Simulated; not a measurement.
Single-point calculation of Ga32Sb32 (part 1 of 2)

Ga32Sb32 (64 atoms in the cell), computed with DFT, HSE06, PAW, plane waves (unnamed code).

The structure was built on a prototype by a generator.

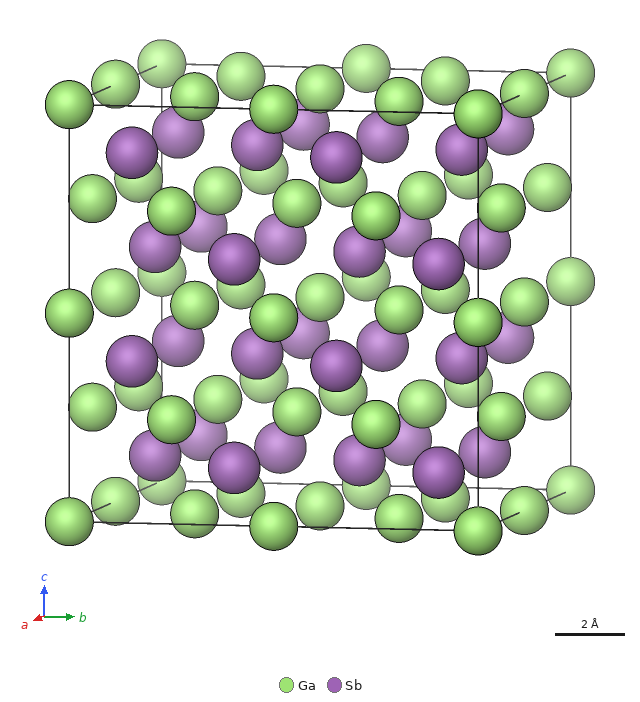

The input geometry (spheres-only view of the cell of the calculation, seen at an oblique angle).

Key numbers:

```csv
quantity,value
outcome,converged
space group (tolerance 0.01 Å),F-43m (216)
electrons treated,896
free energy,−328719.6972 eV
Fermi energy,7.810 eV
largest force (length of the vector),under 0.001 eV/Å
hardware,"8 CPU threads, shared host"
wall time,69 s (CPU time 4.4 min)
peak memory,6.9 GiB
```

Notes:

The k-point mesh may be coarse for a cell of this size, so the results may not be converged.

Input:
```yaml
crystal:
  lattice:
    - [12.239358, 0.000000, 0.000000]
    - [0.000000, 12.239358, 0.000000]
    - [0.000000, 0.000000, 12.239358]
  atoms:
    - { symbol: Ga, position: [0.000000, 0.000000, 0.000000] }
    - { symbol: Ga, position: [0.000000, 0.000000, 0.500000] }
    - { symbol: Ga, position: [0.000000, 0.500000, 0.000000] }
    - { symbol: Ga, position: [0.000000, 0.500000, 0.500000] }
    - { symbol: Ga, position: [0.500000, 0.000000, 0.000000] }
    - { symbol: Ga, position: [0.500000, 0.000000, 0.500000] }
    - { symbol: Ga, position: [0.500000, 0.500000, 0.000000] }
    - { symbol: Ga, position: [0.500000, 0.500000, 0.500000] }
    - { symbol: Ga, position: [0.250000, 0.250000, 0.000000] }
    - { symbol: Ga, position: [0.250000, 0.250000, 0.500000] }
    - { symbol: Ga, position: [0.250000, 0.750000, 0.000000] }
    - { symbol: Ga, position: [0.250000, 0.750000, 0.500000] }
    - { symbol: Ga, position: [0.750000, 0.250000, 0.000000] }
    - { symbol: Ga, position: [0.750000, 0.250000, 0.500000] }
    - { symbol: Ga, position: [0.750000, 0.750000, 0.000000] }
    - { symbol: Ga, position: [0.750000, 0.750000, 0.500000] }
    - { symbol: Ga, position: [0.250000, 0.000000, 0.250000] }
    - { symbol: Ga, position: [0.250000, 0.000000, 0.750000] }
    - { symbol: Ga, position: [0.250000, 0.500000, 0.250000] }
    - { symbol: Ga, position: [0.250000, 0.500000, 0.750000] }
    - { symbol: Ga, position: [0.750000, 0.000000, 0.250000] }
    - { symbol: Ga, position: [0.750000, 0.000000, 0.750000] }
    - { symbol: Ga, position: [0.750000, 0.500000, 0.250000] }
    - { symbol: Ga, position: [0.750000, 0.500000, 0.750000] }
    - { symbol: Ga, position: [0.000000, 0.250000, 0.250000] }
    - { symbol: Ga, position: [0.000000, 0.250000, 0.750000] }
    - { symbol: Ga, position: [0.000000, 0.750000, 0.250000] }
    - { symbol: Ga, position: [0.000000, 0.750000, 0.750000] }
    - { symbol: Ga, position: [0.500000, 0.250000, 0.250000] }
    - { symbol: Ga, position: [0.500000, 0.250000, 0.750000] }
    - { symbol: Ga, position: [0.500000, 0.750000, 0.250000] }
    - { symbol: Ga, position: [0.500000, 0.750000, 0.750000] }
    - { symbol: Sb, position: [0.125000, 0.125000, 0.125000] }
    - { symbol: Sb, position: [0.125000, 0.125000, 0.625000] }
    - { symbol: Sb, position: [0.125000, 0.625000, 0.125000] }
    - { symbol: Sb, position: [0.125000, 0.625000, 0.625000] }
    - { symbol: Sb, position: [0.625000, 0.125000, 0.125000] }
    - { symbol: Sb, position: [0.625000, 0.125000, 0.625000] }
    - { symbol: Sb, position: [0.625000, 0.625000, 0.125000] }
    - { symbol: Sb, position: [0.625000, 0.625000, 0.625000] }
    - { symbol: Sb, position: [0.375000, 0.375000, 0.125000] }
    - { symbol: Sb, position: [0.375000, 0.375000, 0.625000] }
    - { symbol: Sb, position: [0.375000, 0.875000, 0.125000] }
    - { symbol: Sb, position: [0.375000, 0.875000, 0.625000] }
    - { symbol: Sb, position: [0.875000, 0.375000, 0.125000] }
    - { symbol: Sb, position: [0.875000, 0.375000, 0.625000] }
    - { symbol: Sb, position: [0.875000, 0.875000, 0.125000] }
    - { symbol: Sb, position: [0.875000, 0.875000, 0.625000] }
    - { symbol: Sb, position: [0.375000, 0.125000, 0.375000] }
    - { symbol: Sb, position: [0.375000, 0.125000, 0.875000] }
    - { symbol: Sb, position: [0.375000, 0.625000, 0.375000] }
    - { symbol: Sb, position: [0.375000, 0.625000, 0.875000] }
    - { symbol: Sb, position: [0.875000, 0.125000, 0.375000] }
    - { symbol: Sb, position: [0.875000, 0.125000, 0.875000] }
    - { symbol: Sb, position: [0.875000, 0.625000, 0.375000] }
    - { symbol: Sb, position: [0.875000, 0.625000, 0.875000] }
    - { symbol: Sb, position: [0.125000, 0.375000, 0.375000] }
    - { symbol: Sb, position: [0.125000, 0.375000, 0.875000] }
    - { symbol: Sb, position: [0.125000, 0.875000, 0.375000] }
    - { symbol: Sb, position: [0.125000, 0.875000, 0.875000] }
    - { symbol: Sb, position: [0.625000, 0.375000, 0.375000] }
    - { symbol: Sb, position: [0.625000, 0.375000, 0.875000] }
    - { symbol: Sb, position: [0.625000, 0.875000, 0.375000] }
    - { symbol: Sb, position: [0.625000, 0.875000, 0.875000] }
kpoints:
  mp_grid: { grid: [1, 1, 1] }
hamiltonian:
  xc: hse06
scf:
  occupations: { method: fermi_dirac, width: 0.01 }
output:
  forces: true
  eigenvalues: true
  populations: true
  eigenstates: { kpoints: [[0, 0, 0]], e_range: [-6.0, 6.0], localisation: true }
```

What the program printed:
```
Pseudopotentials: kind: paw
Functional definition: HSE06
  parameter a = 0.25
  parameter omega = 0.11/bohr
  exchange = pbe_x - a*pbe_x_sr(omega) + a*exact_x_sr(omega)
  correlation = pbe_c
Crystal: 64 atoms, lattice volume = 1833.479 Å³
Basis set: ecut = 420 eV, 35825 PW (Γ), exchange–correlation on 180×180×180 points (8 copies of the dense FFT grid, shifted against one another)
Bands: 538, of which v1, the nominal top of the filled ones, is band 448 counted from 1 (447 counted from 0)
Symmetry: 768 space group operations
Space group: F-43m (ITA 216), of the structure as read, at distance tolerance 1.2e-4 Å
k-points: 1
Non-local potential: Ga, projectors of the file, l = 0: 2, l = 1: 2, l = 2: 3, l = 3: 1
Non-local potential: Sb, projectors of the file, l = 0: 2, l = 1: 2, l = 2: 2, l = 3: 2
PAW form: soft (Blöchl's): semilocal exchange-correlation on the pseudo side does not see the compensation charge
PAW frozen core: Ga, regenerated for the run's functional, and the local potential with it (the file was generated under x = pbe(κ = 0.804, μ = 0.2195149727645171), c = pbe(β = 0.06672455060314922))
PAW frozen core: Sb, regenerated for the run's functional, and the local potential with it (the file was generated under x = pbe(κ = 0.804, μ = 0.2195149727645171), c = pbe(β = 0.06672455060314922))
PAW one-centre angular grid: Ga, 590 points (default); XC on 64 Gauss nodes
PAW one-centre angular grid: Sb, 590 points (default); XC on 64 Gauss nodes
Initial density: superposition of atomic densities (neutral atoms: chi_scale 0, normalization atom), corrected by the library's trained network
Initial wavefunctions: pseudopotential atomic-orbital guess
Functional: x = pbe(κ = 0.804, μ = 0.2195149727645171), c = pbe(β = 0.06672455060314922), warm-up for x = pbe(κ = 0.804, μ = 0.2195149727645171) + 0.25 (exact − pbe) at short range (hse, ω = 0.20786987370883472 Å⁻¹), c = pbe(β = 0.06672455060314922); HSE06 as pw.x's `hse` composes it (authors' and Libxc's form: `xc: wpbeh`)
SCF iter   1: F=—  HF=-328563.258104 eV  |F-HF|=—  |Δ(HF+E_count)|=         —  Δρ=1.59e-3  dr2=2.51e-2  ethr=1.77e-3  ⟨swp⟩=16.0  Hψ=2205  notcnv=0
preconditioner: auto → none  [insulator: Δε(μ)=0.026 eV  Ē_g=13.764 eV  σ=0.010 eV  W_gap=0.53  n_scr=460 (ndim 8)  ℏωp=20.8 eV  f_vac=0.093  D(μ)=107.99/eV (n_scr^D=1044)]
SCF iter   2: F=—  HF=-328563.288822 eV  |F-HF|=—  |Δ(HF+E_count)|=   3.07e-2  Δρ=6.19e-4  dr2=4.40e-3  ethr=2.80e-6  ⟨swp⟩=20.0  Hψ=2195  notcnv=2  defer=12
SCF iter   3: F=—  HF=-328563.291791 eV  |F-HF|=—  |Δ(HF+E_count)|=   2.97e-3  Δρ=2.54e-4  dr2=1.02e-3  ethr=4.91e-7  ⟨swp⟩=8.0  Hψ=1582  notcnv=0  defer=9
iter 4 solved again at ethr=4.74e-9 eV; its pass at ethr=1.14e-7 eV (dr2=4.25e-5 eV) is discarded
SCF iter   4: F=—  HF=-328563.291310 eV  |F-HF|=—  |Δ(HF+E_count)|=   4.81e-4  Δρ=5.26e-5  dr2=4.44e-5  ethr=4.74e-9  ⟨swp⟩=5.0  Hψ=2519  notcnv=0  defer=2
SCF iter   5: F=—  HF=-328563.291339 eV  |F-HF|=—  |Δ(HF+E_count)|=   2.94e-5  Δρ=1.65e-5  dr2=4.17e-6  ethr=4.74e-9  ⟨swp⟩=5.0  Hψ=1126  notcnv=0  defer=2
SCF iter   6: F=—  HF=-328563.291347 eV  |F-HF|=—  |Δ(HF+E_count)|=   7.50e-6  Δρ=5.00e-6  dr2=6.01e-7  ethr=4.66e-10  ⟨swp⟩=6.0  Hψ=1394  notcnv=0  defer=2
SCF iter   7: F=—  HF=-328563.291347 eV  |F-HF|=—  |Δ(HF+E_count)|=   2.64e-8  Δρ=2.07e-6  dr2=6.26e-8  ethr=6.70e-11  ⟨swp⟩=6.0  Hψ=1145  notcnv=0  defer=2
SCF iter   8: F=—  HF=-328563.291347 eV  |F-HF|=—  |Δ(HF+E_count)|=   4.13e-8  Δρ=6.87e-7  dr2=4.72e-9  ethr=6.99e-12  ⟨swp⟩=7.0  Hψ=1478  notcnv=0  defer=2
SCF iter   9: F=—  HF=-328563.291347 eV  |F-HF|=—  |Δ(HF+E_count)|=  5.24e-10  Δρ=2.45e-7  dr2=7.24e-10  ethr=2.55e-12 (applied; sched 1.00e-12)  ⟨swp⟩=3.0  Hψ=997  notcnv=0
SCF iter  10: F=-328563.291347 eV  HF=-328563.291347 eV  |F-HF|=3.49e-10  |Δ(HF+E_count)|=  6.40e-10  Δρ=2.43e-8  dr2=1.06e-11  ethr=4.60e-12 (applied; sched 1.00e-12)  ⟨swp⟩=2.0  Hψ=987  notcnv=0
SCF 1 converged in 10 iterations: F = -328563.291347 eV  dr2 = 1.06e-11
  greatest PAW one-centre occupation: 0.995 electrons in one spin orbital (limit 2), on the Sb atom at site 63 (counted from 0), in its partial waves of l = 2
the semilocal start has a gap of 0.026 eV: under exact exchange another state, often on complex orbitals, can lie lower than the one that it leads to. A single point with scf.lower_state_search: full and scf.eigensolver.gamma_real: false can look for it
Initial density: handed on by an earlier stage of this run
Initial wavefunctions: those handed on with the density
Functional: x = pbe(κ = 0.804, μ = 0.2195149727645171) + 0.25 (exact − pbe) at short range (hse, ω = 0.20786987370883472 Å⁻¹), c = pbe(β = 0.06672455060314922); HSE06 as pw.x's `hse` composes it (authors' and Libxc's form: `xc: wpbeh`)
Exchange kernel: α = 0.2500, screened, ω = 0.2079 Å⁻¹, Wigner–Seitz truncation, v(0) = 985.3320 eV·Å³, q-mesh 1×1×1, nearest image of the exchange supercell L = 12.24 Å, pair-density grid 60×60×60, without the augmentation charges, whose exchange is taken in its separable form (sized by the pseudopotential files, 81×81×81 at the most), smooth part of the exact exchange by density-matrix convolutio
Frozen-core exchange: fock
iter 1 solved again at ethr=5.33e-5 eV; its pass at ethr=1.00e-1 eV (dr2=4.78e-1 eV) is discarded
SCF iter   1: F=—  HF=-328719.790138 eV  |F-HF|=—  |Δ(HF+E_count)|=         —  Δρ=1.18e-2  dr2=8.87e-1  ethr=5.33e-5  ⟨swp⟩=5.0  Hψ=3048  notcnv=0
eigensolver tolerance schedule calibrated: the retry pair's looser diagonalisation under-reported the residual by θ = 0.46 (0.14/decade); ethr = c·dr2/N_el runs at the constant in force after the calibration composes with the one it found (an armed cap, an earlier calibration), c = 5.0e-2
preconditioner: auto → none  [insulator: Δε(μ)=0.726 eV  Ē_g=16.323 eV  σ=0.010 eV  W_gap=1.00  n_scr=460 (ndim 8)  ℏωp=20.8 eV  f_vac=0.096  D(μ)=0.00/eV (n_scr^D=0)]
SCF iter   2: F=—  HF=-328719.358218 eV  |F-HF|=—  |Δ(HF+E_count)|=   4.32e-1  Δρ=2.74e-3  dr2=6.56e-2  ethr=4.98e-5  ⟨swp⟩=4.0  Hψ=1515  notcnv=0
SCF iter   3: F=—  HF=-328719.343540 eV  |F-HF|=—  |Δ(HF+E_count)|=   1.47e-2  Δρ=1.82e-3  dr2=1.99e-2  ethr=3.68e-6  ⟨swp⟩=4.0  Hψ=1663  notcnv=0
SCF iter   4: F=—  HF=-328719.344471 eV  |F-HF|=—  |Δ(HF+E_count)|=   9.30e-4  Δρ=2.20e-4  dr2=8.93e-4  ethr=1.12e-6  ⟨swp⟩=4.0  Hψ=1448  notcnv=0
SCF iter   5: F=—  HF=-328719.344153 eV  |F-HF|=—  |Δ(HF+E_count)|=   3.18e-4  Δρ=2.05e-5  dr2=5.22e-6  ethr=5.01e-8  ⟨swp⟩=4.0  Hψ=1457  notcnv=0
SCF iter   6: F=—  HF=-328719.344153 eV  |F-HF|=—  |Δ(HF+E_count)|=   2.92e-7  Δρ=5.05e-6  dr2=2.79e-7  ethr=2.93e-10  ⟨swp⟩=4.0  Hψ=1409  notcnv=0
SCF iter   7: F=-328719.344153 eV  HF=-328719.344153 eV  |F-HF|=4.77e-9  |Δ(HF+E_count)|=   6.87e-8  Δρ=7.85e-7  dr2=9.05e-9  ethr=1.57e-11  ⟨swp⟩=4.0  Hψ=1587  notcnv=0
SCF 2 converged in 7 iterations: F = -328719.344153 eV  dr2 = 9.05e-9
  greatest PAW one-centre occupation: 0.996 electrons in one spin orbital (limit 2), on the Sb atom at site 63 (counted from 0), in its partial waves of l = 2
hybrid outer 1: dexx = +3.111e-1 eV, tail = 3.11e-1 eV
```
